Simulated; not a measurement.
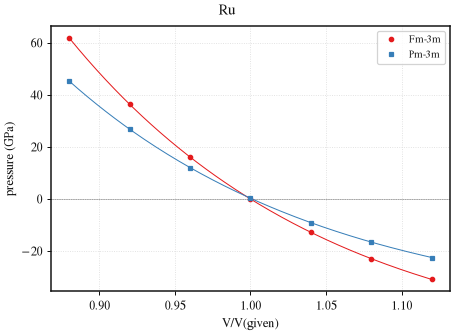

How it was computed, with an electronic-structure code: plane-wave DFT, scalar-relativistic PAW made under PBE with cores redone for the functional, no dispersion; the given relaxed cell is scaled uniformly, energy at zero smearing counts from the unscaled cell, pressure at the given Fermi-Dirac smearing is positive in compression. Level: LDA, no spin polarisation.

wave cutoff 420 eV; smearing width 0.1 eV.

**Figure.** Pressure against V/V(given), with one curve for each structure, for Ru.

Settings that differ: Fm-3m: k mesh 16×16×16; Pm-3m: k mesh 14×14×14; V(given) differs: Fm-3m 13.16 Å³/atom, Pm-3m 14.96 Å³/atom.

The fitted equilibrium volumes, smallest first, are Fm-3m 13.14, Pm-3m 14.95 Å³/atom. The fitted bulk moduli, smallest first, are Pm-3m 263, Fm-3m 360 GPa. For Fm-3m, the pressure falls from 61.82 GPa at V/V(given) 0.88 to −30.99 GPa at 1.12, and changes sign near 1.00. For Pm-3m, the pressure falls from 45.25 GPa at V/V(given) 0.88 to −22.57 GPa at 1.12, and changes sign near 1.00.

Input of one of the runs behind the figure:
```
crystal:
  lattice:
    - [2.3614165702, 0.0, 0.0]
    - [0.0, 2.3614165702, 0.0]
    - [0.0, 0.0, 2.3614165702]
  atoms:
    - { symbol: Ru, position: [0.0, 0.0, 0.0] }
hamiltonian:
  xc: lda
  pseudopotentials:
    kind: paw
    paw:
      Ru: "pseudopotentials/Ru.paw"
basis:
  ecutwfc: 420
  fft_grid_basis: typed
kpoints:
  mp_grid: { grid: [14, 14, 14], shift: [0, 0, 0] }
magnetization:
  spin_polarized: false
scf:
  occupations: { method: fermi_dirac, width: 0.1 }
  lower_state_search: "off"
output:
  stress: true
  write_density: true
  write_potential: true
  elf: true
  volumetric_format: npy
```

Launched with:
```bash
dft run input.yaml --threads 2 --pin off --max-ram 5120MiB --backend cpu --events-out ev --progress --plain --runs-dir out
```

Timing: 14 timed runs behind this needed 0.74 to 1.1 s of wall time each (median 0.79 s), on 2 threads of Arm Neoverse V2. The hosts were shared, so the times are rough. The program was a development build.
